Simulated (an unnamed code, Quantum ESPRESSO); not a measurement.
**TiO2 in the anatase structure: Hubbard U from linear response**

Wanted: U for Ti in TiO2 in the anatase structure without fitting to experiment.

Method: functionals named at each step; plane waves, U on orthogonalised atomic orbitals unless named otherwise, collinear spin, no spin–orbit coupling, in Quantum ESPRESSO 7.5.

### 1. The starting structure

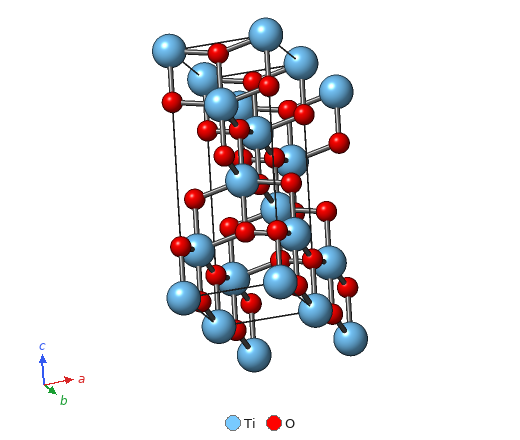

The cell as given, from a free direction (titanium blue, oxygen red). 1×2×1 cells are drawn. This picture shows the conventional cell, with its axes. Some periodic images of atoms are drawn too.

This cell was built for the study (anatase prototype, lattice typed by the model), not taken from an experiment.

The cell was relaxed beforehand in the unnamed code under PBEsol, from parallel moments.

### 2. The magnetic state

The response depends on the magnetic state, so a state is chosen first, with a typed U.

2 starts were run under PBEsol with U = 2.7 eV on Ti d, ortho-atomic projectors, Quantum ESPRESSO with GBRV potentials; the lowest per atom is taken, and its run is shown. Energies are taken at zero occupation width. All starts end non-magnetic.

File pw.in:

```
&control
  calculation = 'scf'
  prefix = 'pw'
  outdir = './tmp/'
  pseudo_dir = './pseudo/'
  verbosity = 'low'
/
&system
  ibrav = 0
  nat = 6
  ntyp = 2
  ecutwfc = 45
  ecutrho = 360
  nbnd = 37
  occupations = 'smearing'
  smearing = 'fd'
  degauss = 0.00367493
  nspin = 2
  starting_magnetization(1) = 0.0833
/
&electrons
  conv_thr = 1.5e-08
  electron_maxstep = 120
  mixing_beta = 0.3
  mixing_mode = 'plain'
/
ATOMIC_SPECIES
  Ti 47.8670 Ti.upf
  O 15.9990 O.upf
CELL_PARAMETERS angstrom
  -1.88491686 1.88491686 4.77566572
  1.88491686 -1.88491686 4.77566572
  1.88491686 1.88491686 -4.77566572
ATOMIC_POSITIONS crystal
  Ti 0.00000000 0.00000000 0.00000000
  Ti 0.75000000 0.25000000 0.50000000
  O 0.20753334 0.20753334 0.00000000
  O 0.95753334 0.45753334 0.50000000
  O 0.54246666 0.04246666 0.50000000
  O 0.79246666 0.79246666 0.00000000
K_POINTS automatic
  7 7 7 0 0 0
HUBBARD {ortho-atomic}
U Ti-3d 2.7
```

The run is started by

```
$ OMP_NUM_THREADS=1 mpirun -n 8 pw.x -nk 8 -in pw.in > pw.out
```

The log of the run:

```text
Program PWSCF v.7.5 starts
[...]
unit-cell volume          =     458.0099 (a.u.)^3
     number of atoms/cell      =            6
[...]
number of electrons       =        48.00
     number of Kohn-Sham states=           37
     kinetic-energy cutoff     =      45.0000  Ry
     charge density cutoff     =     360.0000  Ry
     scf convergence threshold =      1.5E-08
[...]
Exchange-correlation= SLA  PW   PSX  PSC
[...]
Hubbard projectors: ortho-atomic
     Hubbard parameters of DFT+U (Dudarev formulation) in eV:
[...]
atomic species   magnetization
[...]
16 Sym. Ops., with inversion, found ( 8 have fractional translation)
[...]
number of k points=    40  Fermi-Dirac smearing, width (Ry)=  0.0037
[...]
Number of occupied Hubbard levels =    2.0000
     Atomic wfc used for Hubbard projectors are orthogonalized
[...]
iteration #  1     ecut=    45.00 Ry     beta= 0.30
[...]
Number of occupied Hubbard levels =    2.3213
[...]
total energy              =    -367.40044032 Ry
     estimated scf accuracy    <       1.42741302 Ry
     total magnetization       =     0.00 Bohr mag/cell
     absolute magnetization    =     0.35 Bohr mag/cell
     iteration #  2     ecut=    45.00 Ry     beta= 0.30
[...]
total energy              =    -367.67076648 Ry
     estimated scf accuracy    <       0.11097172 Ry
[...]
k = 0.0000 0.0000 0.3272 (  2335 PWs)   bands (ev):
[...]
k =-0.0000-0.2073 0.4090 (  2343 PWs)   bands (ev):
[...]
k =-0.0000 1.0363-0.0818 (  2341 PWs)   bands (ev):
[...]
k =-1.2435-0.2073-0.0818 (  2351 PWs)   bands (ev):
[...]
k =-0.0000 0.8290 0.0000 (  2346 PWs)   bands (ev):
[...]
k = 0.2073 1.0363 0.0000 (  2340 PWs)   bands (ev):
[...]
k =-0.0000-0.0000 0.4908 (  2328 PWs)   bands (ev):
[...]
13.1551  13.4896  16.2525  17.1959  23.1453
          k =-0.0000 1.2435-0.0000 (  2342 PWs)   bands (ev):
[...]
5.0885   5.3324   5.7769   6.0487   6.1056   6.4904   7.0359   7.0747
    10.3990  10.6527  11.3541  11.3780  11.5618  12.0762  12.5870  13.0909
    13.3547  13.8514  16.8767  17.0127  21.9100
     the Fermi energy is     8.7194 ev
!    total energy              =    -367.68909121 Ry
     estimated scf accuracy    <          3.8E-09 Ry
     smearing contrib. (-TS)   =      -0.00000000 Ry
     internal energy E=F+TS    =    -367.68909121 Ry
     The total energy is F=E-TS. E is the sum of the following terms:
     one-electron contribution =    -159.58710642 Ry
     hartree contribution      =     100.58323927 Ry
     xc contribution           =     -64.52512401 Ry
     ewald contribution        =    -244.46048157 Ry
     Hubbard energy            =       0.30038151 Ry
     total magnetization       =     0.00 Bohr mag/cell
     absolute magnetization    =     0.00 Bohr mag/cell
     convergence has been achieved in  11 iterations
=------------------------------------------------------------------------------=
   JOB DONE.
=------------------------------------------------------------------------------=
```

It took 30 s on 8 MPI ranks of Arm Neoverse V2, shared host; peak memory 0.99 GiB; 4 min of CPU time.

```csv
start,atoms,final state,energy (meV an atom)
parallel ++,6,non-magnetic,0.0
compensated +−,6,non-magnetic,0.0
```

No atom keeps a moment above 0.05 μB.

### 3. Reference state for the response (PBEsol, q = 0 alone, QE, GBRV)

The response needs a tightly converged ground state with the Hubbard machinery on and a vanishing or chosen U.

The potential files are GBRV's for PBEsol; pw.x takes the functional from them.

pw.in: that of step 2 with these lines changed.

```diff
@@ -13,3 +13,4 @@
   ecutrho = 360
-  nbnd = 37
+  nbnd = 36
+  force_symmorphic = .true.
   occupations = 'smearing'
@@ -17,7 +18,5 @@
   degauss = 0.00367493
-  nspin = 2
-  starting_magnetization(1) = 0.0833
 /
 &electrons
-  conv_thr = 1.5e-08
+  conv_thr = 1.5e-11
   electron_maxstep = 120
@@ -43,2 +42,2 @@
 HUBBARD {ortho-atomic}
-U Ti-3d 2.7
+U Ti-3d 1e-08
```

The log of the run:

```text
[banner, memory and clock lines left out]
Program PWSCF v.7.5 starts
[...]
unit-cell volume          =     458.0099 (a.u.)^3
     number of atoms/cell      =            6
[...]
number of electrons       =        48.00
     number of Kohn-Sham states=           36
     kinetic-energy cutoff     =      45.0000  Ry
     charge density cutoff     =     360.0000  Ry
     scf convergence threshold =      1.5E-11
[...]
Exchange-correlation= SLA  PW   PSX  PSC
[...]
Hubbard projectors: ortho-atomic
     Hubbard parameters of DFT+U (Dudarev formulation) in eV:
[...]
8 Sym. Ops. (no inversion) found
[...]
number of k points=    40  Fermi-Dirac smearing, width (Ry)=  0.0037
[...]
Number of occupied Hubbard levels =    2.0000
     Atomic wfc used for Hubbard projectors are orthogonalized
[...]
iteration #  1     ecut=    45.00 Ry     beta= 0.30
[...]
Number of occupied Hubbard levels =    2.6891
[...]
total energy              =    -367.76979877 Ry
     estimated scf accuracy    <       1.09994750 Ry
     iteration #  2     ecut=    45.00 Ry     beta= 0.30
[...]
total energy              =    -367.98437168 Ry
     estimated scf accuracy    <       0.12114091 Ry
     iteration #  3     ecut=    45.00 Ry     beta= 0.30
[...]
total energy              =    -367.99190274 Ry
     estimated scf accuracy    <       0.02402222 Ry
[...]
k =-1.0363-0.4145-0.0818 (  2337 PWs)   bands (ev):
[...]
k =-0.0000 0.4145-0.0000 (  2339 PWs)   bands (ev):
[...]
k = 0.2073 0.6218-0.0000 (  2327 PWs)   bands (ev):
[...]
k = 0.4145 0.8290-0.0000 (  2338 PWs)   bands (ev):
[...]
k = 0.0000 0.0000 0.3272 (  2335 PWs)   bands (ev):
[...]
k =-0.0000-0.2073 0.4090 (  2343 PWs)   bands (ev):
[...]
k =-0.0000 1.0363-0.0818 (  2341 PWs)   bands (ev):
[...]
k =-1.2435-0.2073-0.0818 (  2351 PWs)   bands (ev):
[...]
k =-0.0000 0.8290 0.0000 (  2346 PWs)   bands (ev):
[...]
k = 0.2073 1.0363 0.0000 (  2340 PWs)   bands (ev):
[...]
k =-0.0000-0.0000 0.4908 (  2328 PWs)   bands (ev):
[...]
13.0479  13.3813  16.1712  17.1163
          k =-0.0000 1.2435-0.0000 (  2342 PWs)   bands (ev):
[...]
4.9050   5.0959   5.6409   5.9160   5.9212   6.3313   6.8534   6.8892
     9.8684  10.1476  10.8791  10.9711  11.0589  11.6565  12.4620  12.9098
    13.2424  13.7303  16.7957  16.9341
     the Fermi energy is     8.3080 ev
!    total energy              =    -367.99660079 Ry
     estimated scf accuracy    <          2.2E-12 Ry
     smearing contrib. (-TS)   =      -0.00000000 Ry
     internal energy E=F+TS    =    -367.99660079 Ry
     The total energy is F=E-TS. E is the sum of the following terms:
     one-electron contribution =    -159.98710476 Ry
     hartree contribution      =     100.99592859 Ry
     xc contribution           =     -64.54494305 Ry
     ewald contribution        =    -244.46048157 Ry
     Hubbard energy            =       0.00000000 Ry
     convergence has been achieved in  15 iterations
```

Elapsed: 19 s, on 8 MPI ranks; peak memory 0.82 GiB; 2.5 min of CPU time.

This step gave:

| Item | Value |
| --- | --- |
| final state | non-magnetic |

### 4. Reference state for the response, fixed occupations (PBEsol, q = 0 alone, QE, GBRV)

hp.x divides by the density of states at the Fermi energy when occupations are smeared, so a state with whole occupations is run again with fixed ones.

pw.in: that of step 3 with these lines changed.

```diff
@@ -15,5 +15,3 @@
   force_symmorphic = .true.
-  occupations = 'smearing'
-  smearing = 'fd'
-  degauss = 0.00367493
+  occupations = 'fixed'
 /
@@ -24,2 +22,4 @@
   mixing_mode = 'plain'
+  startingpot = 'file'
+  startingwfc = 'file'
 /
```

The log of the run:

```text
[banner, memory and clock lines left out]
Program PWSCF v.7.5 starts
[...]
unit-cell volume          =     458.0099 (a.u.)^3
     number of atoms/cell      =            6
[...]
number of electrons       =        48.00
     number of Kohn-Sham states=           36
     kinetic-energy cutoff     =      45.0000  Ry
     charge density cutoff     =     360.0000  Ry
     scf convergence threshold =      1.5E-11
[...]
Exchange-correlation= SLA  PW   PSX  PSC
[...]
Hubbard projectors: ortho-atomic
     Hubbard parameters of DFT+U (Dudarev formulation) in eV:
[...]
8 Sym. Ops. (no inversion) found
[...]
number of k points=    40
[...]
Number of occupied Hubbard levels =    4.0501
     Atomic wfc used for Hubbard projectors are orthogonalized
[...]
iteration #  1     ecut=    45.00 Ry     beta= 0.30
[...]
Number of occupied Hubbard levels =    4.0501
[...]
End of self-consistent calculation
     =================== HUBBARD OCCUPATIONS ===================
     ------------------------ ATOM    1 ------------------------
     Tr[ns(  1)] =   2.02503
     eigenvalues:
       0.153  0.153  0.166  0.269  0.271
     eigenvectors (columns):
      -0.000 -0.000  0.000 -0.000  1.000
      -0.304 -0.953 -0.000  0.000 -0.000
[...]
occupation matrix ns (before diag.):
[...]
------------------------ ATOM    2 ------------------------
     Tr[ns(  2)] =   2.02503
     eigenvalues:
[...]
k =-0.0000 0.6218-0.0818 (  2335 PWs)   bands (ev):
[...]
k = 0.2073 0.8290-0.0818 (  2342 PWs)   bands (ev):
[...]
k =-1.0363-0.4145-0.0818 (  2337 PWs)   bands (ev):
[...]
k =-0.0000 0.4145-0.0000 (  2339 PWs)   bands (ev):
[...]
k = 0.2073 0.6218-0.0000 (  2327 PWs)   bands (ev):
[...]
k = 0.4145 0.8290-0.0000 (  2338 PWs)   bands (ev):
[...]
k = 0.0000 0.0000 0.3272 (  2335 PWs)   bands (ev):
[...]
k =-0.0000-0.2073 0.4090 (  2343 PWs)   bands (ev):
[...]
k =-0.0000 1.0363-0.0818 (  2341 PWs)   bands (ev):
[...]
k =-1.2435-0.2073-0.0818 (  2351 PWs)   bands (ev):
[...]
k =-0.0000 0.8290 0.0000 (  2346 PWs)   bands (ev):
[...]
k = 0.2073 1.0363 0.0000 (  2340 PWs)   bands (ev):
[...]
k =-0.0000-0.0000 0.4908 (  2328 PWs)   bands (ev):
[...]
13.0479  13.3813  16.1712  17.1164
          k =-0.0000 1.2435-0.0000 (  2342 PWs)   bands (ev):
[...]
4.9050   5.0960   5.6409   5.9160   5.9212   6.3313   6.8534   6.8892
     9.8684  10.1476  10.8791  10.9711  11.0589  11.6565  12.4620  12.9098
    13.2424  13.7303  16.7958  16.9341
     highest occupied, lowest unoccupied level (ev):     7.2641    9.3723
!    total energy              =    -367.99660079 Ry
     estimated scf accuracy    <          1.0E-11 Ry
     The total energy is the sum of the following terms:
     one-electron contribution =    -159.98710727 Ry
     hartree contribution      =     100.99592780 Ry
     xc contribution           =     -64.54493976 Ry
     ewald contribution        =    -244.46048157 Ry
     Hubbard energy            =       0.00000000 Ry
     convergence has been achieved in   1 iterations
```

Wall time 3 s (8 MPI ranks); peak memory 0.81 GiB.

This step gave:

```yaml
final_state: non-magnetic
```

### 5. PBEsol, q = 0 alone, QE, GBRV

The cheapest recipe shifts the site in the one cell. hp.x does this by perturbation theory on a saved ground state with a vanishing U.

File hp.in:

```
&inputhp
  prefix = 'pw'
  outdir = './tmp/'
  nq1 = 1, nq2 = 1, nq3 = 1
  conv_thr_chi = 1.0e-06
  iverbosity = 2
/
```

The run is started by

```
$ OMP_NUM_THREADS=1 mpirun -n 8 hp.x -nk 8 -in hp.in > hp.out
```

The log of the run:

```text
[banner, memory and clock lines left out]
Program HP v.7.5 starts
[...]
Calculation of Hubbard parameters using the HP code based on DFPT
[...]
Exchange-correlation= PBESOL
[...]
unit-cell volume          =      458.0099 (a.u.)^3
     number of atoms/cell      =             6
[...]
Input Hubbard parameters (in eV):
[...]
The grid of q-points ( 1, 1, 1)  (  1 q-points ) :
[...]
Calculation for q #   1 = (   0.0000000   0.0000000   0.0000000 )
[...]
G cutoff =  974.0868  (  52979 G-vectors)     FFT grid: ( 64, 64, 64)
     G cutoff =  487.0434  (  18651 G-vectors)  smooth grid: ( 45, 45, 45)
[...]
Atomic wfc used for the projector on the Hubbard manifold are orthogonalized
[...]
atom #  1   q point #   1   iter #   1
      chi:   1  -0.3781078684
      chi:   2   0.0191164379
[...]
atom #  1   q point #   1   iter #   2
      chi:   1  -0.0179361580   residue:    0.3601717104
      chi:   2   0.0025662572   residue:    0.0165501807
[...]
atom #  1   q point #   1   iter #   3
      chi:   1  -0.1312101840   residue:    0.1132740260
      chi:   2  -0.0015404079   residue:    0.0041066651
[...]
atom #  1   q point #   1   iter #   4
      chi:   1  -0.1281450409   residue:    0.0030651431
      chi:   2   0.0027480042   residue:    0.0042884121
[...]
atom #  1   q point #   1   iter #   5
[...]
atom #  1   q point #   1   iter #   6
[...]
atom #  1   q point #   1   iter #  10
[...]
atom #  1   q point #   1   iter #  11
[...]
chi:   2   0.0026008096   residue:    0.0000046097
[...]
atom #  1   q point #   1   iter #  12
      chi:   1  -0.1263691933   residue:    0.0000003896
      chi:   2   0.0026008875   residue:    0.0000000779
[...]
CONVERGENCE HAS BEEN REACHED
[...]
q #   1 =  0.000000000   0.000000000   0.000000000
     Post-processing calculation of Hubbard parameters ...
[...]
```

It took 65 s on 8 MPI ranks; peak memory 1.1 GiB; 8.6 min of CPU time.

The response of each shell:

```csv
site,electrons,χ₀ (1/eV),χ (1/eV),U (eV)
Ti (site 1 of hp.x),2.025,-0.3781,-0.1264,5.27
Ti (site 2 of hp.x),2.025,-0.3781,-0.1264,5.27
```

For Ti the on-site elements alone give 1/χ₀ − 1/χ = 5.27 eV, and the program reports 5.27 eV from the full matrices.

U on Ti is 5.27 eV. All images of the site are shifted together here, so the value is not converged.

Spin is switched off in this run, so a non-magnetic state is imposed, not found.

### 6. SCF at the computed U (PBEsol+U (5.27 eV, computed), QE, GBRV)

A last run at the computed value shows what it does to the state.

pw.in: that of step 4 with these lines changed.

```diff
@@ -14,7 +14,8 @@
   nbnd = 36
-  force_symmorphic = .true.
-  occupations = 'fixed'
+  occupations = 'smearing'
+  smearing = 'fd'
+  degauss = 0.00367493
 /
 &electrons
-  conv_thr = 1.5e-11
+  conv_thr = 1.5e-08
   electron_maxstep = 120
@@ -22,4 +23,2 @@
   mixing_mode = 'plain'
-  startingpot = 'file'
-  startingwfc = 'file'
 /
@@ -42,2 +41,2 @@
 HUBBARD {ortho-atomic}
-U Ti-3d 1e-08
+U Ti-3d 5.27
```

The run is started by

```
$ OMP_NUM_THREADS=1 mpirun -n 8 pw.x -nk 8 -in pw.in > pw.out
```

The log of the run:

```text
[banner, memory and clock lines left out]
Program PWSCF v.7.5 starts
[...]
unit-cell volume          =     458.0099 (a.u.)^3
     number of atoms/cell      =            6
[...]
number of electrons       =        48.00
     number of Kohn-Sham states=           36
     kinetic-energy cutoff     =      45.0000  Ry
     charge density cutoff     =     360.0000  Ry
     scf convergence threshold =      1.5E-08
[...]
estimated scf accuracy    <          1.1E-10 Ry
     smearing contrib. (-TS)   =      -0.00000000 Ry
     internal energy E=F+TS    =    -367.40996803 Ry
     The total energy is F=E-TS. E is the sum of the following terms:
     one-electron contribution =    -159.18648571 Ry
     hartree contribution      =     100.18522249 Ry
     xc contribution           =     -64.50634988 Ry
     ewald contribution        =    -244.46048157 Ry
     Hubbard energy            =       0.55812663 Ry
     convergence has been achieved in  12 iterations
[key lines of the parts left out:]
!    total energy              =    -367.40996803 Ry
the Fermi energy is     9.4326 ev
```

Wall time 16 s (8 MPI ranks); peak memory 0.83 GiB; 2.1 min of CPU time.

Numbers from this step:

```yaml
final_state: non-magnetic
```

### 7. Reference state for the response (PBEsol, q-mesh 4×4×4, QE, GBRV)

The response needs a tightly converged ground state with the Hubbard machinery on and a vanishing or chosen U.

pw.in: that of step 6 with these lines changed.

```diff
@@ -14,2 +14,3 @@
   nbnd = 36
+  force_symmorphic = .true.
   occupations = 'smearing'
@@ -19,3 +20,3 @@
 &electrons
-  conv_thr = 1.5e-08
+  conv_thr = 1.5e-11
   electron_maxstep = 120
@@ -39,4 +40,4 @@
 K_POINTS automatic
-  7 7 7 0 0 0
+  8 8 8 0 0 0
 HUBBARD {ortho-atomic}
-U Ti-3d 5.27
+U Ti-3d 1e-08
```

The log of the run:

```text
[banner, memory and clock lines left out]
Program PWSCF v.7.5 starts
[...]
unit-cell volume          =     458.0099 (a.u.)^3
     number of atoms/cell      =            6
[...]
number of electrons       =        48.00
     number of Kohn-Sham states=           36
     kinetic-energy cutoff     =      45.0000  Ry
     charge density cutoff     =     360.0000  Ry
     scf convergence threshold =      1.5E-11
[...]
estimated scf accuracy    <          7.7E-12 Ry
     smearing contrib. (-TS)   =      -0.00000000 Ry
     internal energy E=F+TS    =    -367.99659864 Ry
     The total energy is F=E-TS. E is the sum of the following terms:
     one-electron contribution =    -159.98710619 Ry
     hartree contribution      =     100.99593395 Ry
     xc contribution           =     -64.54494483 Ry
     ewald contribution        =    -244.46048157 Ry
     Hubbard energy            =       0.00000000 Ry
     convergence has been achieved in  14 iterations
[key lines of the parts left out:]
!    total energy              =    -367.99659864 Ry
the Fermi energy is     8.2618 ev
```

Elapsed: 29 s, on 8 MPI ranks; peak memory 0.86 GiB; 3.8 min of CPU time.

Numbers from this step:

```yaml
final_state: non-magnetic
```

### 8. Reference state for the response, fixed occupations (PBEsol, q-mesh 4×4×4, QE, GBRV)

hp.x divides by the density of states at the Fermi energy when occupations are smeared, so a state with whole occupations is run again with fixed ones.

pw.in: that of step 7 with these lines changed.

```diff
@@ -15,5 +15,3 @@
   force_symmorphic = .true.
-  occupations = 'smearing'
-  smearing = 'fd'
-  degauss = 0.00367493
+  occupations = 'fixed'
 /
@@ -24,2 +22,4 @@
   mixing_mode = 'plain'
+  startingpot = 'file'
+  startingwfc = 'file'
 /
```

The log of the run:

```text
[banner, memory and clock lines left out]
Program PWSCF v.7.5 starts
[...]
unit-cell volume          =     458.0099 (a.u.)^3
     number of atoms/cell      =            6
[...]
number of electrons       =        48.00
     number of Kohn-Sham states=           36
     kinetic-energy cutoff     =      45.0000  Ry
     charge density cutoff     =     360.0000  Ry
     scf convergence threshold =      1.5E-11
[...]
13.1968  13.1968  16.6572  16.6572
     highest occupied, lowest unoccupied level (ev):     7.2222    9.3723
!    total energy              =    -367.99659864 Ry
     estimated scf accuracy    <          4.6E-12 Ry
     The total energy is the sum of the following terms:
     one-electron contribution =    -159.98708891 Ry
     hartree contribution      =     100.99591256 Ry
     xc contribution           =     -64.54494072 Ry
     ewald contribution        =    -244.46048157 Ry
     Hubbard energy            =       0.00000000 Ry
     convergence has been achieved in   2 iterations
```

It took 5.9 s on 8 MPI ranks; peak memory 0.84 GiB; 46 s of CPU time.

Numbers from this step:

```yaml
final_state: non-magnetic
```

(Continued in part 2 of 2.)

[Logs and program files are shortened in this print: banners, set-up blocks, solver, clock and traceback lines can be left out without a mark of their own.]

[Logs are printed without paths, hosts, clocks, repeated set-up lines and the standing remarks that a program may print on its own settings, such as how far it seeks lower states.]

[Hosts, paths, dates, database ids (printed as entryN), source tags and the programs' standing remarks are cut or masked in the printed files.]

[Where a cell is said to come from a database of computed structures, the database is the Materials Project.]
